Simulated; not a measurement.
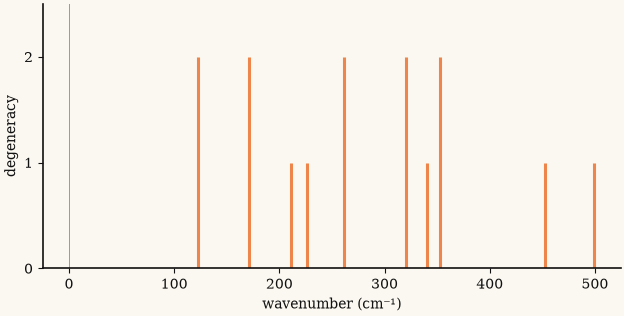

How it was computed, with an electronic-structure code: harmonic phonon frequencies at the zone centre with atoms at rest in the given cell, without the long-range term of polar modes, the three translations left out, imaginary frequencies are negative; plane waves with PAW datasets, Γ-centred k mesh. Level: PBE, no spin polarisation.

- wave cutoff: 420 eV
- k mesh: 12×12×12
- occupations: fixed
- pressure: 0 GPa
- phonon method: linear response

Starting cell:
```yaml
crystal:
  lattice:
    - [-1.52436, 1.52436, 6.44809]
    - [1.52436, -1.52436, 6.44809]
    - [1.52436, 1.52436, -6.44809]
  atoms:
    - { symbol: Mg, position: [0.00000, 0.00000, 0.00000] }
    - { symbol: Zn, position: [0.66734, 0.66734, 0.00000] }
    - { symbol: Zn, position: [0.33266, 0.33266, 0.00000] }
    - { symbol: O, position: [0.83461, 0.83461, 0.00000] }
    - { symbol: O, position: [0.50000, 0.50000, 0.00000] }
    - { symbol: O, position: [0.16539, 0.16539, 0.00000] }
```

Figure. Zone-centre optical phonon frequencies (the three acoustic modes are left out) for MgZn₂O₃, space group I4/mmm (No. 139) (cell built by us, not taken from a database).

No frequency is imaginary, so the structure is stable to these displacements (zone-boundary modes weren't tested here). The highest mode lies at 499.5 cm⁻¹ (without the field of polar modes). The optical modes lie at 122.7 (×2), 170.7 (×2), 211.5, 226.5, 261.6 (×2), 320.4 (×2), 340.4, 353.1 (×2), 452.6, 499.5 cm⁻¹.

Time and hardware: a run of the PBE phonon calculation behind this took 8.3 min of wall time on 4 threads of Intel Xeon 6975P-C (Granite Rapids), with a peak memory of 3.9 GiB. The command was `dft run input.yaml --threads 4 --pin off --max-ram 8192MiB --backend cpu --events-out ev --progress --plain --runs-dir out`. The host was shared, so the time is rough. The program was a development build.
